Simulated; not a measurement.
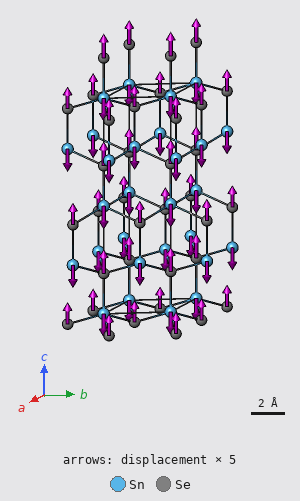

A relaxation of a crystal of SnSe (built on the 4H polytype type). The starting structure is drawn; purple arrows show the displacements (the part carried along by the change of the cell is left out), magnified 5 times.

A ball-and-stick model of the cell of the calculation, seen slightly off an axis.

Level of theory: DFT, PBEsol, plane waves, PAW. Set-up: plane-wave cutoff 420 eV; k-point mesh 6 × 6 × 2; occupations fermi dirac; smearing width 0.03 eV; no spin polarisation; cell and atoms relaxed; force threshold 0.01 eV/Å; at most 120 steps.

What happened in the run?

The energy falls by 818 meV per atom in 13 accepted moves (16 points after the start). Largest force component: 0.37 eV/Å at the start, 0.0022 eV/Å at the end. Pressure: 25.76 GPa at the start and −0.01 GPa at the end. The line search rejected the trial step at point 11 of the run, counted from 0. At 2 points the geometry stayed and the basis and grid were re-selected for the new cell (energy shift of 13.3 meV per atom at most each time). The largest moves relative to the cell, 0.31 Å, are those of Se atoms. Largest moves by element: Se 0.31 Å, Sn 0.30 Å. The drawn cell changes as follows: a = b 4.143 → 5.019 Å (+21.1 %), c 13.530 → 11.844 Å (−12.5 %); the volume changes by +28.5 %. Some distances before and after: Se–Sn 4.228 → 3.099 Å, Se–Sn 2.537 → 2.901 Å, Se–Sn 2.537 → 2.823 Å, Se–Sn 2.537 → 2.786 Å. New near contacts form, among them: Se–Sn (4.23 → 3.10 Å). Bond angles that change, for instance: Se–Sn–Se 109.5° → 92.9°, Sn–Se–Sn 109.5° → 93.3°, Se–Sn–Se 109.5° → 119.7°. The space group stays P6_3mc (No. 186).

Timing: the PBEsol relaxation behind this (8 atoms in its input) took 93 s of wall time on 4 threads of Arm Neoverse V1, with a peak memory of 0.81 GiB. Command: `dft run input.yaml --threads 4 --pin off --max-ram 4608MiB --backend cpu --events-out ev --progress --plain --runs-dir out`. The host was shared, so the time is rough. The program was a development build.
